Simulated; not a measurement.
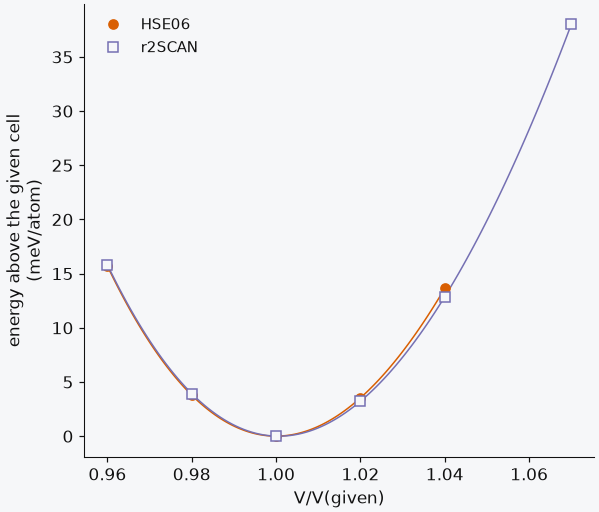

Plotted: energy above the given cell against V/V(given), with one curve for each functional, for ThAs (space group Fm-3m).

Calculation: plane-wave density functional theory, PAW datasets, Gaussian smearing 0.05 eV: equation of state, the given cell scaled in volume with shape and atoms relaxed at each volume (as far as symmetry leaves them free); third-order Birch-Murnaghan fit. All runs: no spin polarisation.

```tsv
setting	value
PAW set	soft_2
symmetry use	detected
```

Settings that differ: HSE06: wave cutoff 420 eV, k mesh 6×6×6; r2SCAN: wave cutoff 500 eV, k mesh 10×10×10; V(given) differs: HSE06 26.79 Å³/atom, r2SCAN 27.14 Å³/atom.

Order the curves by fitted bulk modulus, smallest first.

r2SCAN 105, HSE06 109 GPa.

Limits of the calculation: filled bands differ between k-points (HSE06); stress loosely converged (HSE06); the mesh of this hybrid run is coarse for a metal (HSE06).

Cost: 11 of the runs behind this (inputs of 2 atoms) took 6.6 s to 2.8 min of wall time each (median 22 s), on 2 to 4 threads of Arm Neoverse V1 (where recorded). Some hosts were shared, so the times are rough. The program was a development build.
